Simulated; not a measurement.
# Calculations on Si$_{22}$ZrO$_{48}$

## 1. Relaxation

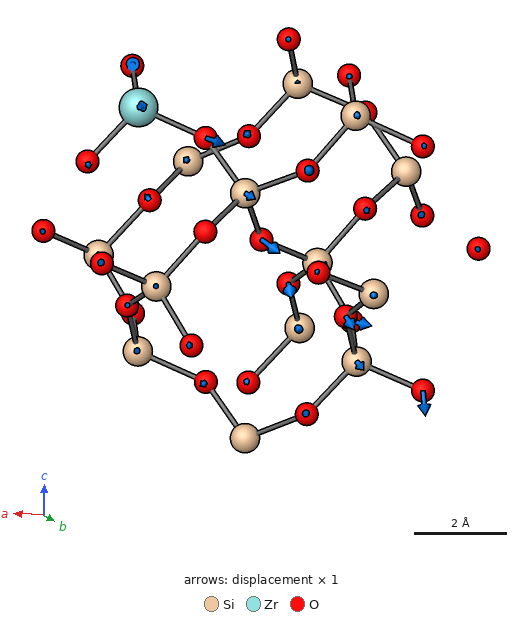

A relaxation of a defect cell of composition Si₂₂ZrO₄₈. The starting structure is drawn; blue arrows show the displacements, at their true length.

A ball-and-stick model of the atoms within 5.0 Å of the atom that moves most (axes of the cell of the calculation, reduced to other axes (origin shifted)), seen from a free direction. Lengths and directions refer to the drawn axes.

Theory: DFT, PBEsol, PAW, plane waves. Set-up: plane-wave cutoff 420 eV; k-point mesh 1 × 1 × 1; mesh shifted by (0.25, 0.25, 0.25); collinear spin; atoms relaxed in a fixed cell; force threshold 0.03 eV/Å; at most 80 steps.

Describe the change and its energy.

Answer. After 12 accepted moves (14 points after the start) the energy has fallen by 10.311 eV per cell of the calculation. The largest force component goes from 16 to 0.014 eV/Å. The line search rejected the trial steps at points 10, 13 of the run, counted from 0. The largest move is that of an O atom, 0.64 Å along [−2 2 −1]. By element the largest moves are O 0.64 Å, Si 0.40 Å, Zr 0.31 Å. The cell stays as it was. Among the contacts that change: O–Zr 1.618 → 1.946 Å, O–Zr 1.631 → 1.936 Å, O–Si 1.590 → 1.681 Å, O–Si 1.680 → 1.619 Å. Among the angles between lasting bonds that change: Si–O–Si 140.5° → 162.2°, Si–O–Si 144.3° → 156.7°, Si–O–Si 142.4° → 132.5°.

## 2. Defect

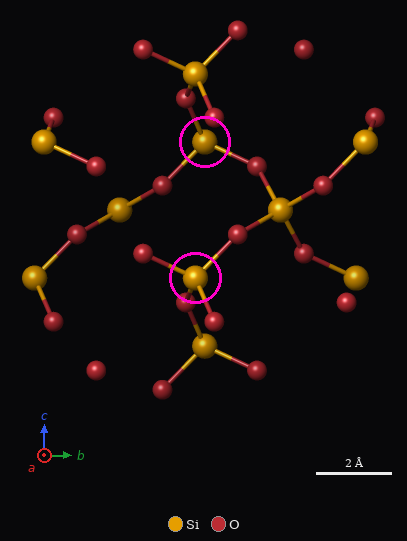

Perfect SiO₂. The picture is a ball-and-stick view of the atoms within 5.4 Å of one point, in a slice 5.0 Å thick across the line of sight, seen along the a axis.

Theory: DFT, PBEsol, PAW, plane waves. (plane-wave cutoff 420 eV; k-point mesh 1 × 1 × 1; mesh shifted by (0.25, 0.25, 0.25); collinear spin) Fermi-Dirac smearing of 0.01 eV. The axes drawn are those of the host's conventional cell.

A silicon atom is replaced by zirconium and a silicon atom is taken out (a vacancy), the two sites 4.4 Å apart at the ringed places, in charge state 0. The supercell has 72 sites, and the atoms are relaxed at the host's cell.

**How do the neighbours respond?**

In the host the Si atom has 4 O at 1.62 Å; the Zr atom ends with 4 O at 1.94 to 1.95 Å. Around the empty Si site the host had 4 O at 1.62 Å; after relaxation the nearest atoms are 1 O at 1.10 Å. Of the host's atoms, an oxygen atom moves furthest from its site, by 0.70 Å. The Zr atom itself moves about 0.32 Å from where it was put, the exact value depending on how a shift of the host is counted. The cell's net moment is 4.00 μB.

The relaxed defect, seen from the same direction:

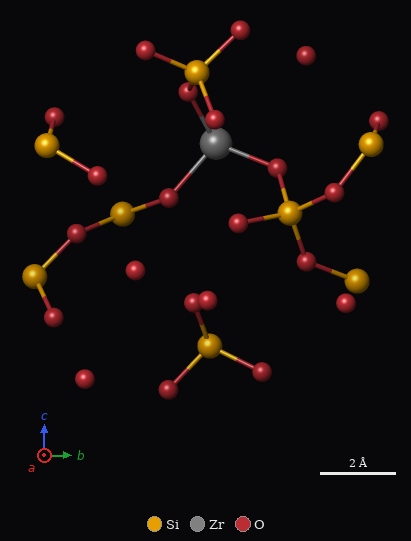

## 3. Defect

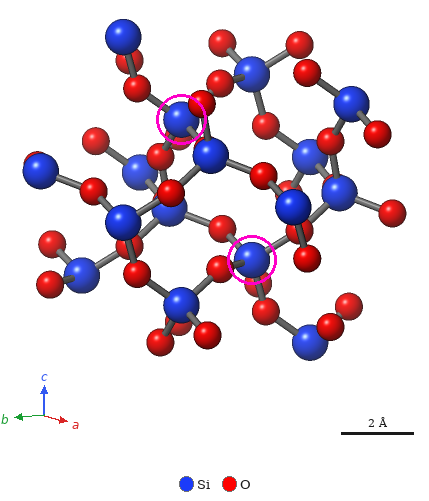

Perfect SiO2. The picture is a ball-and-stick view of the atoms within 5.5 Å of one point, seen from a free direction.

Computed with DFT, PBEsol, PAW, plane waves. Set-up: plane-wave cutoff 420 eV; k-point mesh 1 × 1 × 1; mesh shifted by (0.25, 0.25, 0.25); collinear spin. Fermi-Dirac smearing of 0.01 eV. The axes drawn are those of the host's conventional cell.

A silicon atom is replaced by zirconium and a silicon atom is taken out (a vacancy), the two sites 4.4 Å apart at the ringed places, in charge state 0. The supercell has 72 sites, and the atoms are relaxed at the host's cell.

Q: How do the neighbours respond?

A: In the host the Si atom has 4 O at 1.62 Å; the Zr atom ends with 4 O at 1.94 to 1.95 Å. Around the empty Si site the host had 4 O at 1.62 Å; after relaxation the nearest atoms are 1 O at 1.10 Å. Of the host's atoms, an oxygen atom moves furthest from its site, by 0.70 Å. The Zr atom itself moves about 0.32 Å from where it was put, the exact value depending on how a shift of the host is counted. The cell's net moment is 4.00 μB.

The relaxed defect, seen from the same direction:

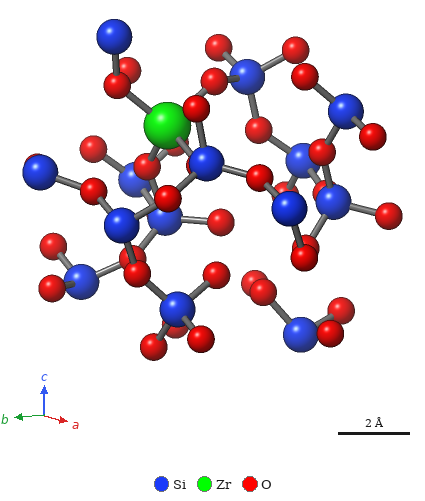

Run times: of two timed runs behind this (PBEsol relaxation; inputs of 71 atoms), the shorter took 16 s of wall time and the longer 18 s, on one NVIDIA GB200 GPU, with 8 threads of Arm Neoverse V2. Launch command: `dft run in.yaml --threads 8 --pin off --max-ram 118750MiB --runs-dir r --events-out ev --progress --plain --backend cuda --devices 0, --max-vram 170GiB`. The machines were shared, and the program was a development build.
